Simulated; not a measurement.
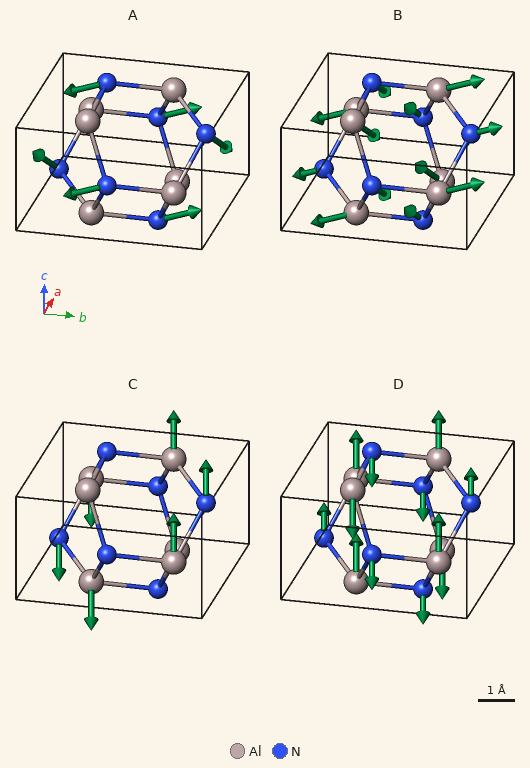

Four optical modes of crystalline AlN (a generated structure) at the zone centre, in no order (one member of each degenerate set). Displacements are drawn as green arrows; their common scale and sign are arbitrary. Style: ball-and-stick. Shown: the cell of the calculation, from a free direction.

Method: DFT PBE, scalar-relativistic, plane waves, PAW. Set-up: plane-wave cutoff 420 eV; k-point mesh 4 × 4 × 8; occupations fixed; no spin polarisation.

Frequencies are those without the non-analytic (LO–TO) term.

> Rank the modes by frequency, softest first.

C (212 cm⁻¹), D (335 cm⁻¹), B (394 cm⁻¹), A (607 cm⁻¹). C, E_g: All motion is along c; atoms of one kind move against one another, with no net shift of any sublattice; it mainly bends the Al–N bonds; the kinetic energy is shared as Al 70 %, N 30 %. D, B₁u: All motion is along c; atoms of one kind move against one another, with no net shift of any sublattice; it mainly bends the Al–N bonds; the kinetic energy is shared as Al 79 %, N 21 %. B, A₁g: Atoms of one kind move against one another, with no net shift of any sublattice; it mainly bends the Al–N bonds; the kinetic energy is shared as Al 81 %, N 19 %. A, A₂g: The Al atoms hardly move; atoms of one kind move against one another, with no net shift of their sublattice.

Time and hardware: the PBE phonon run behind this took 43 s of wall time on 4 threads of Arm Neoverse V2, with a peak memory of 0.87 GiB. Command: `dft run input.yaml --threads 4 --pin off --max-ram 8192MiB --backend cpu --events-out ev --progress --plain --runs-dir out`. The host was shared with other jobs. The program was a development build.
